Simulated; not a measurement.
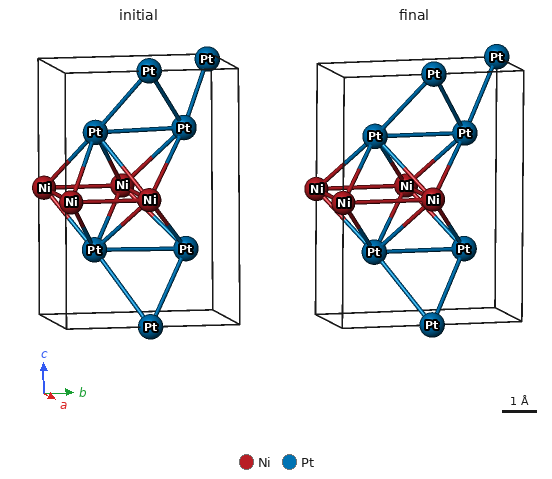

The structure of a crystal of NiPt$_{3}$ (a generated structure, set up in P1) (coarse preliminary run) before (left) and after (right) a relaxation, at one scale.

Style: ball-and-stick. Shown: the cell of the calculation, slightly off an axis.

All numbers below come from an electronic-structure code, DFT PBE, scalar-relativistic, plane waves, PAW.

The input:
```yaml
crystal:
  lattice:
    - [2.7584901063, 0.0114772916, -0.0261886162]
    - [0.0229545833, 5.3629733799, -0.0596187307]
    - [-0.0719341798, -0.0818795552, 7.6809146426]
  atoms:
    - { symbol: Ni, position: [0.0078617106, 0.0298884177, 0.4949931064], spin: 0.96 }
    - { symbol: Ni, position: [-0.0112601518, 0.4837091178, 0.4945294839], spin: 0.96 }
    - { symbol: Pt, position: [0.9574864861, 0.4920075369, -0.0021592089], spin: 0.24 }
    - { symbol: Pt, position: [0.0239326168, -0.026664952, -0.018191716], spin: 0.24 }
    - { symbol: Pt, position: [0.4856397109, 0.2439965728, 0.2761279585], spin: 0.38 }
    - { symbol: Pt, position: [0.528016831, 0.7650072024, 0.2738166447], spin: 0.38 }
    - { symbol: Pt, position: [0.5353985172, 0.2454356524, 0.7372790597], spin: 0.38 }
    - { symbol: Pt, position: [0.4729242792, 0.7666204521, 0.7436046717], spin: 0.38 }
basis:
  ecutwfc: 420
kpoints:
  mp_grid: { grid: [8, 4, 4] }
hamiltonian:
  xc: pbe
scf:
  occupations: { method: gaussian, width: 0.2 }
  lower_state_search: "off"
output:
  forces: true
  stress: true
  eigenvalues: true
  populations: true
magnetization:
  spin_polarized: true
relax:
  adjacent_minimum: "off"
  f_tol: 0.025
  max_steps: 60
  cell: { stress_tol: 0.25 }
```

Launched with:
```bash
dft run input.yaml --threads 1 --pin off --max-ram 2560MiB --backend cpu --events-out ev --progress --plain --runs-dir out
```

Describe what moved and what it gained.

The run was cut off at its time limit before it had confirmed the relaxation, so the last structure need not be the relaxed one. After 3 geometry steps the energy has fallen by 156 meV per atom. Largest force component: 3.3 eV/Å at the start, 0.044 eV/Å at the end. The pressure goes from 13.02 to −0.76 GPa. Pt4 moves most relative to the cell: 0.21 Å along [−3 3 2]. Largest moves by element: Pt 0.21 Å, Ni 0.17 Å. The drawn cell changes as follows: a 2.759 → 2.782 Å (+0.8 %), b 5.363 → 5.564 Å (+3.7 %), c 7.682 → 7.535 Å (−1.9 %), α 91.2° → 90.0°, β 91.1° → 90.0°, γ 89.5° → 90.0°; the volume changes by +2.7 %. Some distances before and after: Pt4–Pt8 2.467 → 2.826 Å, Ni1–Ni2 2.434 → 2.780 Å, Pt4–Pt5 3.061 → 2.827 Å, Pt4–Pt8 (another image) 2.593 → 2.826 Å. The space group (tolerance 0.01 Å) goes from P1 (No. 1) to P4/mmm (No. 123). The run took 9.3 min on 1 thread of Intel(R) Xeon(R) 6975P-C (Granite Rapids) (shared host), peak memory 1.1 GiB.
